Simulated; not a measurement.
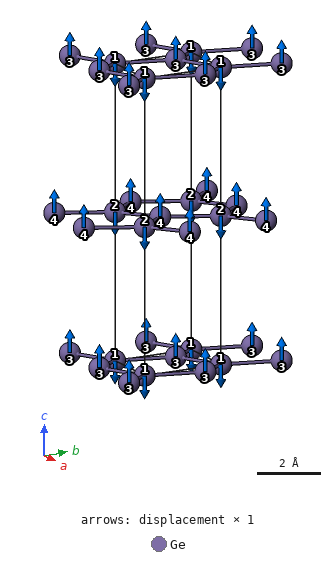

A relaxation of a crystal of Ge (built on the C_186 type) (coarse preliminary run). The starting structure is drawn; blue arrows show the displacements (the part carried along by the change of the cell is left out), at their true length.

A ball-and-stick model of the cell of the calculation, seen slightly off an axis.

Case: C type (P6_3mc, No. 186).

These are results of an electronic-structure code, DFT PBE, scalar-relativistic, plane waves, PAW, not measurements. Settings: plane-wave cutoff 420 eV; k-point mesh 6 × 6 × 2; occupations gaussian; smearing width 0.1 eV; no spin polarisation; cell and atoms relaxed; force threshold 0.04 eV/Å; at most 70 steps.

What happened in the run?

The largest moves relative to the cell, 0.77 Å, are those of Ge1, Ge2, Ge3 and Ge4. Ge4 goes along +c. The volume changes by −18.5 %, with a = b 3.471 → 3.855 Å (+11.1 %), c 9.542 → 6.301 Å (−34.0 %). Near-neighbour distances that change, for instance: Ge1–Ge4 5.131 → 2.726 Å, Ge1–Ge3 2.005 → 2.728 Å. New near contacts form: Ge1–Ge4 (5.13 → 2.73 Å), Ge2–Ge3 (5.13 → 2.73 Å). Bond angles that change, for instance: Ge3–Ge1–Ge3 119.9° → 89.9°. The space group (tolerance 0.01 Å) goes from P6_3mc (No. 186) to P6_3/mmc (No. 194). Over 17 accepted moves (18 points after the start) the energy falls by 7.927 eV per cell of the calculation. The largest force component goes from 0.42 to 0.0023 eV/Å. Pressure: 50.25 GPa at the start and 0.18 GPa at the end. The SCF was repeated once at an unchanged geometry on a basis and grid sized afresh for the cell, which shifted the energy by 11.5 meV per cell of the calculation at most.

Timing: the PBE cell relaxation behind this (4 atoms in its input) took 53 s of wall time on one thread (processor not recorded). The program was a development build.
